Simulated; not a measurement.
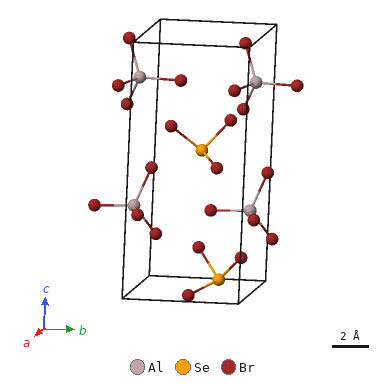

We look at a ball-and-stick model of the crystal slightly off an axis. The conventional unit cell is drawn as a box. Finite groups of bonded atoms are drawn whole.

Size of the cell: a = 6.707 Å, b = 6.639 Å, c = 14.280 Å, α = 90.00°, β = 101.21°, γ = 90.00°.

The composition is AlSeBr₇.

**Which of the 230 space groups is it?**

Pc (No. 7).

**What does the coordination shell of Al look like?**

Each Al has four Br in a tetrahedral arrangement at about 2.3 Å.

**What is Se bonded to?**

Three Br in a trigonal pyramidal arrangement at about 2.4 Å.

**What is the topology of the bonding, in broad terms?**

The bonds build separate AlBr4 and SeBr3 groups.

It goes back to a structure as deposited in the Crystallography Open Database. Earlier steps of the study may have refined or changed the cell and positions. It was run through an electronic-structure code as a DFT input.

Timing: the run behind this (18 atoms in its input) took 5.8 min on one thread of Arm Neoverse V2, with a peak memory of 1.4 GiB. The host was shared with other jobs. The program was a development build.
